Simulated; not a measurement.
**Geometry relaxation, with input and output: LaGa₂ (part 1 of 2)**

System: LaGa₂ (6 atoms in the cell).
Method: DFT with r2SCAN, PAW plane waves, no spin polarisation.

The structure is a generated one, with these elements put on the sites of a known structure type; it need not be a known phase. Figures and captions count atoms from 1; the log counts them from 0 in places.

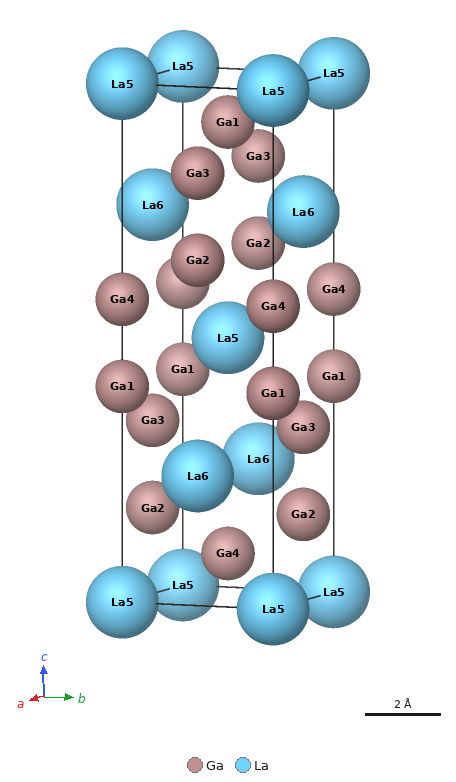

Fig. 1: The starting structure (spheres-only view of the cell 2 times as large as that of the calculation, set on its symmetry axes, seen slightly off an axis; atoms are numbered from 1 in the order of the input).

Input
```yaml
crystal:
  lattice:
    - [0.0, 4.341225, 0.0]
    - [4.341225, 0.0, 0.0]
    - [2.170612, 2.170612, -6.971717]
  atoms:
    - { symbol: Ga, position: [0.416, 0.416, 0.168] }
    - { symbol: Ga, position: [0.166, 0.666, 0.668] }
    - { symbol: Ga, position: [0.334, 0.834, 0.332] }
    - { symbol: Ga, position: [0.584, 0.584, 0.832] }
    - { symbol: La, position: [0.0, 0.0, 0.0] }
    - { symbol: La, position: [0.75, 0.25, 0.5] }
  symmetry: { tolerance: 0.0003 }
kpoints:
  mp_grid: { grid: [7, 7, 7], shift: [0, 0, 0] }
magnetization:
  spin_polarized: false
scf:
  occupations: { method: fermi_dirac }
  lower_state_search: "off"
hamiltonian:
  pseudopotentials: { kind: paw }
  xc: r2scan
basis:
  ecutwfc: 500
  fft_grid_basis: typed
relax:
  max_steps: 60
  cell: { p_target: 0.0 }
output:
  forces: true
  stress: true
  eigenvalues: true
  bader: true
  populations: true
  elf: true
  write_potential: true
  volumetric_format: npy
  dos:
    e_range: [-12, 8]
    de: 0.05
    projected: { site_lists: { Ga: [Ga], La: [La] } }
  write_density: true
checkpoint:
  read: saved_state
```

Run on 2 threads of an Arm (aarch64) CPU, shared host.

Command:
```bash
dft run input.yaml --threads 2 --pin off --max-ram 3584MiB --backend cpu --events-out ev --progress --plain --runs-dir out
```

Output
```
La: projections on atomic orbitals take those of the free atom [Kr 4d10] 4f0 5s2 5p6 5d1 6s2, of charge +0.00 (hamiltonian.pseudopotentials.projection_atoms); the dataset's partial waves leave at most 1.9e-5 of an orbital's norm unspanned inside its sphere
Engine: dft, aarch64-unknown-linux-gnu
Pseudopotentials: kind: paw
Pseudopotential: Ga, paw, valence charge 13, recommended cutoff 500 eV (meta_gga), Ga.paw
Pseudopotential: La, paw, valence charge 11, recommended cutoff 500 eV (meta_gga), La.paw
Functional definition: r2SCAN
  parameter k0 = 0.174
  parameter k1 = 0.065
  parameter a1 = 4.9479
  exchange = r2scan_x(k0 = k0, k1 = k1, a1 = a1)
  correlation = r2scan_c
Crystal: 6 atoms, lattice volume = 131.391 Å³
Basis set: ecut = 500 eV, 3297 PW (Γ), exchange–correlation on 128×128×240 points (64 copies of the dense FFT grid, shifted against one another)
Bands: 45, of which v1, the nominal top of the filled ones, is band 37 counted from 1 (36 counted from 0)
Symmetry: 16 space group operations
Space group: I41/amd (ITA 141), of the structure as read, at distance tolerance 1.5e-3 Å
k-points: 40 of 343
Non-local potential: Ga, projectors of the file, l = 0: 2, l = 1: 2, l = 2: 3, l = 3: 1
Non-local potential: La, projectors of the file, l = 0: 3, l = 1: 2, l = 2: 2, l = 3: 3
PAW form: soft (Blöchl's): semilocal exchange-correlation on the pseudo side does not see the compensation charge
PAW frozen core: Ga, regenerated for the run's functional (the file was generated under x = pbe(κ = 0.804, μ = 0.2195149727645171), c = pbe(β = 0.06672455060314922))
PAW frozen core: La, regenerated for the run's functional (the file was generated under x = pbe(κ = 0.804, μ = 0.2195149727645171), c = pbe(β = 0.06672455060314922))
PAW one-centre angular grid: Ga, 590 points (default); XC on 160 Gauss nodes
PAW one-centre angular grid: La, 974 points (default); XC on 160 Gauss nodes
Initial density: read from a saved state, or passed on in memory by an earlier SCF of this step, an earlier step, the calling program or the single point that the run made first
Initial wavefunctions: pseudopotential atomic-orbital guess
Functional: x = r2scan, c = r2scan; τ floored in thin density (d = 2e-4 eV/Å³)
iter 1 solved again at ethr=9.84e-7 eV; its pass at ethr=3.10e-3 eV (dr2=7.28e-4 eV) is discarded
SCF iter   1: F=-27694.812533 eV  HF=-27694.811959 eV  |F-HF|=5.74e-4  |Δ(HF+E_count)|=         —  Δρ=9.42e-4  dr2=6.77e-4  dr2_τ=2.35e-4  ethr=9.84e-7  ⟨swp⟩=3.0  Hψ=12183  notcnv=0
preconditioner: auto → Kerker (q_TF=auto, 2.479 Å⁻¹)  [metal: Δε(μ)=0.021 eV  Ē_g=14.311 eV  σ=0.100 eV  W_gap=0.05  n_scr=32 (ndim 8)  ℏωp=27.1 eV  f_vac=0.000  D(μ)=3.69/eV (n_scr^D=32)]
SCF iter   2: F=-27694.812637 eV  HF=-27694.812429 eV  |F-HF|=2.08e-4  |Δ(HF+E_count)|=   4.71e-4  Δρ=5.56e-4  dr2=2.82e-4  dr2_τ=1.01e-5  ethr=9.15e-7  ⟨swp⟩=2.0  Hψ=3027  notcnv=0
SCF iter   3: F=-27694.812683 eV  HF=-27694.812684 eV  |F-HF|=1.03e-6  |Δ(HF+E_count)|=   2.54e-4  Δρ=1.04e-4  dr2=1.39e-5  dr2_τ=3.45e-7  ethr=3.81e-7  ⟨swp⟩=2.0  Hψ=3453  notcnv=0
SCF iter   4: F=-27694.812677 eV  HF=-27694.812677 eV  |F-HF|=1.03e-7  |Δ(HF+E_count)|=   6.55e-6  Δρ=6.45e-5  dr2=5.03e-6  dr2_τ=1.26e-7  ethr=1.88e-8  ⟨swp⟩=2.0  Hψ=2968  notcnv=0
SCF iter   5: F=-27694.812680 eV  HF=-27694.812679 eV  |F-HF|=5.07e-7  |Δ(HF+E_count)|=   1.97e-6  Δρ=2.13e-5  dr2=1.03e-6  dr2_τ=1.41e-8  ethr=6.80e-9  ⟨swp⟩=2.0  Hψ=2970  notcnv=0
SCF iter   6: F=-27694.812680 eV  HF=-27694.812680 eV  |F-HF|=2.53e-8  |Δ(HF+E_count)|=   8.10e-7  Δρ=6.12e-6  dr2=1.03e-7  dr2_τ=7.24e-10  ethr=1.39e-9  ⟨swp⟩=2.0  Hψ=3213  notcnv=0
SCF iter   7: F=-27694.812680 eV  HF=-27694.812680 eV  |F-HF|=1.43e-9  |Δ(HF+E_count)|=   5.96e-8  Δρ=1.53e-6  dr2=4.78e-9  dr2_τ=3.50e-11  ethr=1.35e-10  ⟨swp⟩=11.1  Hψ=12500  notcnv=0
SCF 1 converged in 7 iterations: F = -27694.812680 eV  dr2 = 4.78e-9
  greatest PAW one-centre occupation: 0.993 electrons in one spin orbital (limit 2), on the Ga atom at site 3 (counted from 0), in its partial waves of l = 2
relax step   1: F+E_penalty+E_count = -27694.81268008 eV  Δ(F+E_penalty+E_count) = +0.000e0 eV  max|allowed force component| = 2.355e-1 eV/Å  Δτ_max = 0.0000 Å  P = +8.091 GPa  Ω = 131.391 Å³  (7 SCF iters, dr2 threshold 1.00e-7 eV, accepted)
Crystal: 6 atoms, lattice volume = 140.482 Å³
Basis set: ecut = 500 eV, 3555 PW (Γ), exchange–correlation on 128×128×240 points (64 copies of the dense FFT grid, shifted against one another)
Initial density: handed on by an earlier stage of this run
Initial wavefunctions: those handed on with the density
iter 1 solved again at ethr=3.84e-5 eV; its pass at ethr=3.10e-3 eV (dr2=2.84e-2 eV) is discarded
SCF iter   1: F=-27695.192427 eV  HF=-27694.975468 eV  |F-HF|=2.17e-1  |Δ(HF+E_count)|=         —  Δρ=4.70e-3  dr2=2.87e-2  dr2_τ=5.24e-2  ethr=3.84e-5  ⟨swp⟩=2.0  Hψ=13423  notcnv=0
preconditioner: auto → Kerker (q_TF=auto, 2.452 Å⁻¹)  [metal: Δε(μ)=0.041 eV  Ē_g=14.230 eV  σ=0.100 eV  W_gap=0.10  n_scr=32 (ndim 8)  ℏωp=26.2 eV  f_vac=0.000  D(μ)=3.33/eV (n_scr^D=24)]
SCF iter   2: F=-27695.212007 eV  HF=-27695.214602 eV  |F-HF|=2.60e-3  |Δ(HF+E_count)|=   2.39e-1  Δρ=2.20e-3  dr2=7.06e-3  dr2_τ=1.01e-4  ethr=3.84e-5  ⟨swp⟩=2.4  Hψ=3664  notcnv=0
SCF iter   3: F=-27695.213445 eV  HF=-27695.213858 eV  |F-HF|=4.13e-4  |Δ(HF+E_count)|=   7.45e-4  Δρ=9.66e-4  dr2=1.52e-3  dr2_τ=1.46e-5  ethr=9.54e-6  ⟨swp⟩=3.0  Hψ=3475  notcnv=0
SCF iter   4: F=-27695.214022 eV  HF=-27695.214009 eV  |F-HF|=1.37e-5  |Δ(HF+E_count)|=   1.51e-4  Δρ=3.91e-4  dr2=1.81e-4  dr2_τ=3.03e-6  ethr=2.06e-6  ⟨swp⟩=2.0  Hψ=3132  notcnv=0
SCF iter   5: F=-27695.214085 eV  HF=-27695.214071 eV  |F-HF|=1.42e-5  |Δ(HF+E_count)|=   6.22e-5  Δρ=1.56e-4  dr2=5.17e-5  dr2_τ=7.40e-7  ethr=2.44e-7  ⟨swp⟩=2.0  Hψ=2979  notcnv=0
SCF iter   6: F=-27695.214103 eV  HF=-27695.214097 eV  |F-HF|=5.32e-6  |Δ(HF+E_count)|=   2.66e-5  Δρ=7.39e-5  dr2=1.22e-5  dr2_τ=1.43e-7  ethr=6.98e-8  ⟨swp⟩=2.0  Hψ=3201  notcnv=0
SCF iter   7: F=-27695.214106 eV  HF=-27695.214105 eV  |F-HF|=5.54e-7  |Δ(HF+E_count)|=   7.76e-6  Δρ=2.71e-5  dr2=1.71e-6  dr2_τ=8.88e-9  ethr=1.65e-8  ⟨swp⟩=2.0  Hψ=3287  notcnv=0
SCF iter   8: F=-27695.214106 eV  HF=-27695.214106 eV  |F-HF|=1.11e-8  |Δ(HF+E_count)|=   9.87e-7  Δρ=7.69e-6  dr2=1.11e-7  dr2_τ=9.86e-10  ethr=8.11e-10  ⟨swp⟩=15.9  Hψ=16707  notcnv=0
SCF 2 converged in 8 iterations: F = -27695.214106 eV  dr2 = 1.11e-7
  Residual-converged pass: ⟨swp⟩=1.0  Hψ=1960  notcnv=0  max |occ|·‖R‖ = 7.0e-9 eV (tolerance 1.0e-8 eV)  dr2=1.11e-7  dr2_τ=9.86e-10  dr2_onsite=5.33e-9  max |Δocc| = 1.5e-10
relax step   2: F+E_penalty+E_count = -27695.21410608 eV  Δ(F+E_penalty+E_count) = -4.014e-1 eV  max|allowed force component| = 2.391e-1 eV/Å  Δτ_max = 0.0180 Å  P = +1.551 GPa  Ω = 140.482 Å³  energy of the carried Pulay correction = -3.299e-3 eV  (8 SCF iters, dr2 threshold 6.00e-7 eV, accepted)
Crystal: 6 atoms, lattice volume = 142.132 Å³
Basis set: ecut = 500 eV, 3603 PW (Γ), exchange–correlation on 128×128×240 points (64 copies of the dense FFT grid, shifted against one another)
iter 1 solved again at ethr=4.28e-6 eV; its pass at ethr=3.10e-3 eV (dr2=3.16e-3 eV) is discarded
SCF iter   1: F=-27695.254320 eV  HF=-27695.235389 eV  |F-HF|=1.89e-2  |Δ(HF+E_count)|=         —  Δρ=1.48e-3  dr2=3.25e-3  dr2_τ=5.17e-3  ethr=4.28e-6  ⟨swp⟩=2.1  Hψ=13274  notcnv=0
preconditioner: auto → Kerker (q_TF=auto, 2.447 Å⁻¹)  [metal: Δε(μ)=0.020 eV  Ē_g=14.126 eV  σ=0.100 eV  W_gap=0.05  n_scr=32 (ndim 8)  ℏωp=26.1 eV  f_vac=0.000  D(μ)=3.37/eV (n_scr^D=24)]
SCF iter   2: F=-27695.256137 eV  HF=-27695.256029 eV  |F-HF|=1.08e-4  |Δ(HF+E_count)|=   2.06e-2  Δρ=8.00e-4  dr2=9.01e-4  dr2_τ=1.49e-5  ethr=4.28e-6  ⟨swp⟩=2.1  Hψ=3473  notcnv=0
SCF iter   3: F=-27695.256239 eV  HF=-27695.256214 eV  |F-HF|=2.49e-5  |Δ(HF+E_count)|=   1.85e-4  Δρ=3.12e-4  dr2=1.86e-4  dr2_τ=1.66e-6  ethr=1.22e-6  ⟨swp⟩=2.7  Hψ=3199  notcnv=0
SCF iter   4: F=-27695.256269 eV  HF=-27695.256280 eV  |F-HF|=1.11e-5  |Δ(HF+E_count)|=   6.67e-5  Δρ=1.57e-4  dr2=4.57e-5  dr2_τ=4.49e-7  ethr=2.51e-7  ⟨swp⟩=2.0  Hψ=3020  notcnv=0
SCF iter   5: F=-27695.256286 eV  HF=-27695.256284 eV  |F-HF|=1.13e-6  |Δ(HF+E_count)|=   4.02e-6  Δρ=8.57e-5  dr2=1.53e-5  dr2_τ=1.47e-7  ethr=6.18e-8  ⟨swp⟩=2.0  Hψ=2965  notcnv=0
SCF iter   6: F=-27695.256290 eV  HF=-27695.256290 eV  |F-HF|=4.48e-7  |Δ(HF+E_count)|=   5.12e-6  Δρ=2.59e-5  dr2=1.24e-6  dr2_τ=1.07e-8  ethr=2.07e-8  ⟨swp⟩=2.0  Hψ=3218  notcnv=0
SCF iter   7: F=-27695.256290 eV  HF=-27695.256290 eV  |F-HF|=5.24e-8  |Δ(HF+E_count)|=   6.94e-7  Δρ=7.66e-6  dr2=1.06e-7  dr2_τ=1.04e-9  ethr=8.11e-10  ⟨swp⟩=16.1  Hψ=16919  notcnv=0
SCF 3 converged in 7 iterations: F = -27695.256290 eV  dr2 = 1.06e-7
relax step   3: F+E_penalty+E_count = -27695.25629028 eV  Δ(F+E_penalty+E_count) = -4.218e-2 eV  max|allowed force component| = 2.099e-1 eV/Å  Δτ_max = 0.0059 Å  P = +0.400 GPa  Ω = 142.132 Å³  energy of the carried Pulay correction = -3.874e-3 eV  (7 SCF iters, dr2 threshold 6.00e-7 eV, accepted)
Crystal: 6 atoms, lattice volume = 142.792 Å³
Basis set: ecut = 500 eV, 3627 PW (Γ), exchange–correlation on 128×128×240 points (64 copies of the dense FFT grid, shifted against one another)
iter 1 solved again at ethr=4.01e-7 eV; its pass at ethr=3.10e-3 eV (dr2=2.97e-4 eV) is discarded
SCF iter   1: F=-27695.261393 eV  HF=-27695.259040 eV  |F-HF|=2.35e-3  |Δ(HF+E_count)|=         —  Δρ=4.81e-4  dr2=2.01e-4  dr2_τ=1.17e-3  ethr=4.01e-7  ⟨swp⟩=3.5  Hψ=12104  notcnv=0
preconditioner: auto → Kerker (q_TF=auto, 2.445 Å⁻¹)  [metal: Δε(μ)=0.031 eV  Ē_g=14.119 eV  σ=0.100 eV  W_gap=0.08  n_scr=32 (ndim 8)  ℏωp=26.0 eV  f_vac=0.000  D(μ)=3.37/eV (n_scr^D=24)]
SCF iter   2: F=-27695.261609 eV  HF=-27695.261601 eV  |F-HF|=7.73e-6  |Δ(HF+E_count)|=   2.56e-3  Δρ=3.04e-4  dr2=5.86e-5  dr2_τ=7.69e-7  ethr=2.72e-7  ⟨swp⟩=2.0  Hψ=3300  notcnv=0
SCF iter   3: F=-27695.261614 eV  HF=-27695.261616 eV  |F-HF|=1.54e-6  |Δ(HF+E_count)|=   1.51e-5  Δρ=8.92e-5  dr2=1.07e-5  dr2_τ=1.25e-7  ethr=7.92e-8  ⟨swp⟩=2.1  Hψ=2218  notcnv=0
SCF iter   4: F=-27695.261616 eV  HF=-27695.261619 eV  |F-HF|=2.36e-6  |Δ(HF+E_count)|=   2.73e-6  Δρ=4.12e-5  dr2=2.29e-6  dr2_τ=2.26e-8  ethr=1.45e-8  ⟨swp⟩=2.0  Hψ=2968  notcnv=0
SCF iter   5: F=-27695.261618 eV  HF=-27695.261618 eV  |F-HF|=4.88e-8  |Δ(HF+E_count)|=   6.49e-7  Δρ=1.97e-5  dr2=7.91e-7  dr2_τ=3.22e-9  ethr=8.11e-10  ⟨swp⟩=14.5  Hψ=19249  notcnv=0
SCF iter   6: F=-27695.261618 eV  HF=-27695.261618 eV  |F-HF|=7.05e-9  |Δ(HF+E_count)|=   2.02e-7  Δρ=5.63e-6  dr2=6.73e-8  dr2_τ=3.18e-10  ethr=8.11e-10  ⟨swp⟩=11.2  Hψ=14586  notcnv=0
SCF 4 converged in 6 iterations: F = -27695.261618 eV  dr2 = 6.73e-8
relax step   4: F+E_penalty+E_count = -27695.26161826 eV  Δ(F+E_penalty+E_count) = -5.328e-3 eV  max|allowed force component| = 9.979e-2 eV/Å  Δτ_max = 0.0063 Å  P = +0.020 GPa  Ω = 142.792 Å³  energy of the carried Pulay correction = -4.102e-3 eV  (6 SCF iters, dr2 threshold 6.00e-7 eV, accepted)
Crystal: 6 atoms, lattice volume = 142.799 Å³
iter 1 solved again at ethr=1.84e-7 eV; its pass at ethr=3.10e-3 eV (dr2=1.36e-4 eV) is discarded
SCF iter   1: F=-27695.262871 eV  HF=-27695.261361 eV  |F-HF|=1.51e-3  |Δ(HF+E_count)|=         —  Δρ=4.09e-4  dr2=1.38e-4  dr2_τ=1.01e-3  ethr=1.84e-7  ⟨swp⟩=3.0  Hψ=10495  notcnv=0
preconditioner: auto → Kerker (q_TF=auto, 2.445 Å⁻¹)  [metal: Δε(μ)=0.041 eV  Ē_g=14.114 eV  σ=0.100 eV  W_gap=0.10  n_scr=32 (ndim 8)  ℏωp=26.0 eV  f_vac=0.000  D(μ)=3.36/eV (n_scr^D=24)]
SCF iter   2: F=-27695.263026 eV  HF=-27695.263014 eV  |F-HF|=1.27e-5  |Δ(HF+E_count)|=   1.65e-3  Δρ=2.92e-4  dr2=5.28e-5  dr2_τ=4.74e-7  ethr=1.84e-7  ⟨swp⟩=2.9  Hψ=3044  notcnv=0
SCF iter   3: F=-27695.263031 eV  HF=-27695.263031 eV  |F-HF|=2.49e-7  |Δ(HF+E_count)|=   1.72e-5  Δρ=7.57e-5  dr2=1.03e-5  dr2_τ=8.93e-8  ethr=7.13e-8  ⟨swp⟩=1.7  Hψ=1867  notcnv=0
SCF iter   4: F=-27695.263032 eV  HF=-27695.263033 eV  |F-HF|=3.77e-7  |Δ(HF+E_count)|=   1.82e-6  Δρ=2.78e-5  dr2=1.53e-6  dr2_τ=6.78e-9  ethr=1.40e-8  ⟨swp⟩=2.0  Hψ=2161  notcnv=0
SCF iter   5: F=-27695.263033 eV  HF=-27695.263033 eV  |F-HF|=1.18e-7  |Δ(HF+E_count)|=   6.65e-8  Δρ=1.45e-5  dr2=3.09e-7  dr2_τ=1.47e-9  ethr=8.11e-10  ⟨swp⟩=14.4  Hψ=16680  notcnv=0
SCF 5 converged in 5 iterations: F = -27695.263033 eV  dr2 = 3.09e-7
  Residual-converged pass: ⟨swp⟩=1.0  Hψ=1960  notcnv=0  max |occ|·‖R‖ = 7.1e-9 eV (tolerance 1.0e-8 eV)  dr2=3.09e-7  dr2_τ=1.47e-9  dr2_onsite=8.66e-8  max |Δocc| = 3.6e-11
relax step   5: F+E_penalty+E_count = -27695.26303271 eV  Δ(F+E_penalty+E_count) = -1.414e-3 eV  max|allowed force component| = 3.734e-4 eV/Å  Δτ_max = 0.0065 Å  P = -0.001 GPa  Ω = 142.799 Å³  energy of the carried Pulay correction = -4.104e-3 eV  (5 SCF iters, dr2 threshold 6.00e-7 eV, accepted)
Initial wavefunctions: pseudopotential atomic-orbital guess (no wavefunctions were taken with the density)
iter 1 solved again at ethr=4.21e-8 eV; its pass at ethr=3.10e-3 eV (dr2=3.12e-5 eV) is discarded
SCF iter   1: F=-27695.268012 eV  HF=-27695.266720 eV  |F-HF|=1.29e-3  |Δ(HF+E_count)|=         —  Δρ=3.43e-4  dr2=1.31e-5  dr2_τ=1.11e-5  ethr=4.21e-8  ⟨swp⟩=3.5  Hψ=13263  notcnv=0
preconditioner: auto → Kerker (q_TF=auto, 2.445 Å⁻¹)  [metal: Δε(μ)=0.039 eV  Ē_g=14.115 eV  σ=0.100 eV  W_gap=0.10  n_scr=32 (ndim 8)  ℏωp=26.0 eV  f_vac=0.000  D(μ)=3.36/eV (n_scr^D=24)]
SCF iter   2: F=-27695.268011 eV  HF=-27695.267659 eV  |F-HF|=3.52e-4  |Δ(HF+E_count)|=   9.39e-4  Δρ=1.98e-4  dr2=1.03e-5  dr2_τ=6.38e-6  ethr=1.77e-8  ⟨swp⟩=2.0  Hψ=3428  notcnv=0
SCF iter   3: F=-27695.268014 eV  HF=-27695.268002 eV  |F-HF|=1.24e-5  |Δ(HF+E_count)|=   3.43e-4  Δρ=3.77e-5  dr2=2.74e-7  dr2_τ=2.85e-7  ethr=1.39e-8  ⟨swp⟩=2.0  Hψ=3126  notcnv=0
SCF iter   4: F=-27695.268017 eV  HF=-27695.268016 eV  |F-HF|=1.04e-6  |Δ(HF+E_count)|=   1.41e-5  Δρ=1.06e-5  dr2=4.65e-8  dr2_τ=1.86e-8  ethr=3.70e-10  ⟨swp⟩=2.0  Hψ=3319  notcnv=0
SCF iter   5: F=-27695.268017 eV  HF=-27695.268017 eV  |F-HF|=7.86e-9  |Δ(HF+E_count)|=   1.07e-6  Δρ=2.81e-6  dr2=7.59e-9  dr2_τ=2.54e-10  ethr=6.28e-11  ⟨swp⟩=2.0  Hψ=3080  notcnv=0
SCF iter   6: F=-27695.268017 eV  HF=-27695.268017 eV  |F-HF|=5.47e-9  |Δ(HF+E_count)|=   4.61e-9  Δρ=1.20e-6  dr2=2.38e-9  dr2_τ=9.82e-11  ethr=1.03e-11  ⟨swp⟩=2.0  Hψ=3204  notcnv=0
SCF iter   7: F=-27695.268017 eV  HF=-27695.268017 eV  |F-HF|=1.60e-10  |Δ(HF+E_count)|=   6.05e-9  Δρ=3.57e-7  dr2=3.64e-10  dr2_τ=1.96e-12  ethr=3.21e-12  ⟨swp⟩=2.0  Hψ=3163  notcnv=0
SCF iter   8: F=-27695.268017 eV  HF=-27695.268017 eV  |F-HF|=0.00e0  |Δ(HF+E_count)|=  2.66e-10  Δρ=8.28e-8  dr2=1.70e-11  dr2_τ=1.92e-13  ethr=1.00e-12  ⟨swp⟩=7.0  Hψ=11752  notcnv=0
SCF 6 converged in 8 iterations: F = -27695.268017 eV  dr2 = 1.70e-11
relax step   6: F+E_penalty+E_count = -27695.26801715 eV  Δ(F+E_penalty+E_count) = -4.984e-3 eV  max|allowed force component| = 4.652e-4 eV/Å  Δτ_max = 0.0000 Å  P = +0.010 GPa  Ω = 142.799 Å³  stress off target by 2.43e-2 GPa  SCF on the basis re-selected at this cell (its energy is not comparable with the rows above)  (8 SCF iters)
```

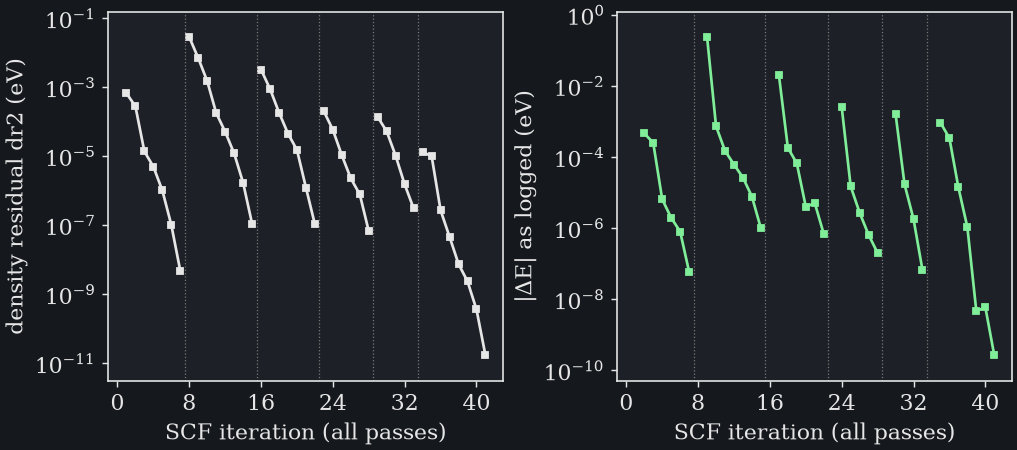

Fig. 2: Convergence of the self-consistent field: density residual dr2 and size of the energy change against the SCF iteration. The dotted lines part the SCF passes of the relaxation: geometry steps, rejected trials and re-solves on a re-selected basis. The 6 passes take 5 to 8 iterations each, 41 in all.

Time and hardware: the run behind this (6 atoms in its input) needed 3.5 min on 2 threads (processor not recorded). The program was a development build.
